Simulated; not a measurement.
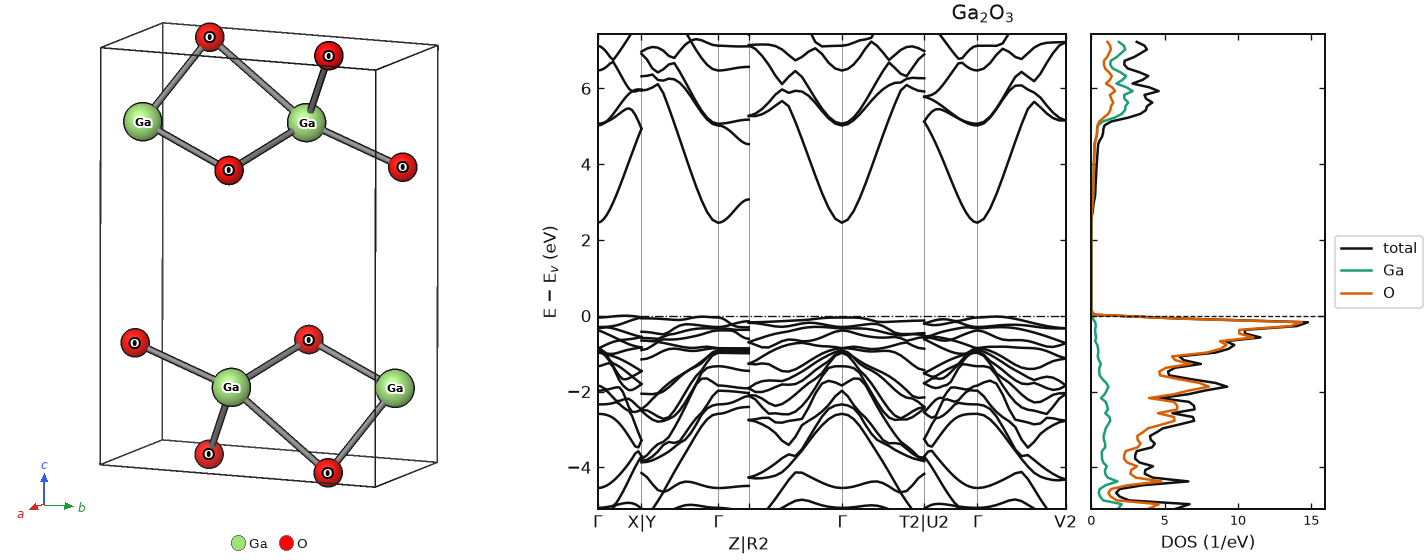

Band structure and density of states, beside the structure. Energies are counted from the top of the valence band. The partial curves are projected on Löwdin-orthogonalised atomic shells.

The material is Ga2O3, space group P-1 (No. 2), 10 atoms in the cell; a = 3.05 Å, b = 5.30 Å, c = 7.57 Å, α = 91.07°, β = 90.26°, γ = 90.05°.

Computed with an electronic-structure code: DFT PBE, scalar-relativistic, plane waves, PAW, no spin polarisation, 10×6×4 k mesh, Gaussian smearing of 0.02 eV.

> Read off the fundamental gap and say whether it is direct.

The bands leave a gap. The gap along this path is 2.45 eV, from the valence-band top between Γ and X to the conduction-band bottom at Γ; the smallest direct gap, at Γ, is only slightly larger at 2.50 eV.

> How much do the top valence band and the lowest conduction band disperse along the path?

The top valence band spans 0.3 eV and the lowest conduction band 3.7 eV; the flat valence band points to heavy, poorly mobile holes.

> Which states form the top of the valence band?

By projected weight, the top eV of the valence band is O almost alone.

> What are the direct gaps at V2 and Γ?

The direct gaps are 5.49 eV at V2 and 2.50 eV at Γ.

The structure is an invented one, so it need not be a known or stable phase.

Time and hardware: the PBE single point behind this (10 atoms in its input) took 4.9 min (wall time) on one thread of AMD EPYC 7B13 (Zen 3), with a peak memory of 1.9 GiB. Launch command: `dft run input.yaml --threads 1 --pin off --max-ram 2560MiB --backend cpu --events-out ev --progress --plain --runs-dir out`. The host was shared, and the program was a development build.
